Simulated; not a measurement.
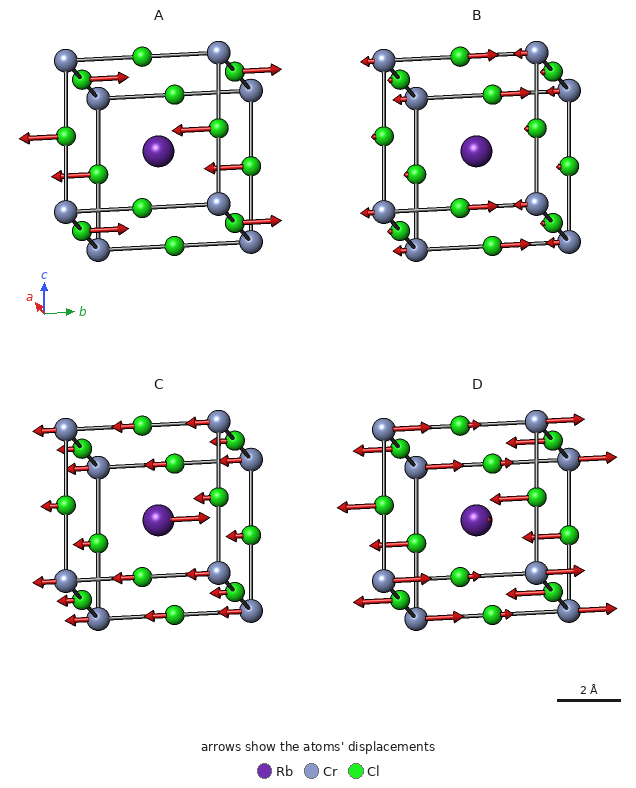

Four optical modes of crystalline RbCrCl3 (a generated structure) at the zone centre, in no order (one member of each degenerate set). The red arrows are the displacements of the atoms (eigenvector over the root of the mass), of arbitrary overall length and sign. Style: ball-and-stick. Shown: the cell of the calculation, from a free direction. Only the shorter bonds are drawn.

All numbers below come from DFT PBE, scalar-relativistic, plane waves, PAW. Set-up: plane-wave cutoff 420 eV; k-point mesh 8 × 8 × 8; occupations gaussian; smearing width 0.2 eV; collinear spin.

The frequencies depend somewhat on the k-mesh and the smearing.

Q: Order them from the lowest to the highest frequency (imaginary ones first).

A: C (65 cm⁻¹), A (104 cm⁻¹), D (138 cm⁻¹), B (230 cm⁻¹). C, T₁u: All motion is along b; the kinetic energy is shared as Rb 65 %, Cl 20 %, Cr 15 %. A, T₂u: The Rb and Cr atoms stay at rest; all motion is along b; atoms of one kind move against one another, with no net shift of their sublattice. D, T₁u: All motion is along b; the kinetic energy is shared as Cl 59 %, Cr 40 %, Rb 1 %. B, T₁u: The Rb atoms hardly move; all motion is along b; it stretches the shortest Cl–Cr bonds (2.51 Å); the kinetic energy is shared as Cl 77 %, Cr 23 %. The crystal is metallic in this run.

Timing: the PBE phonon run behind this took 33 s of wall time on 4 threads of AMD EPYC 9R45 (Zen 5), with a peak memory of 2.5 GiB. Command: `dft run input.yaml --threads 4 --pin off --max-ram 8192MiB --backend cpu --events-out ev --progress --plain --runs-dir out`. The host was shared, and the program was a development build.
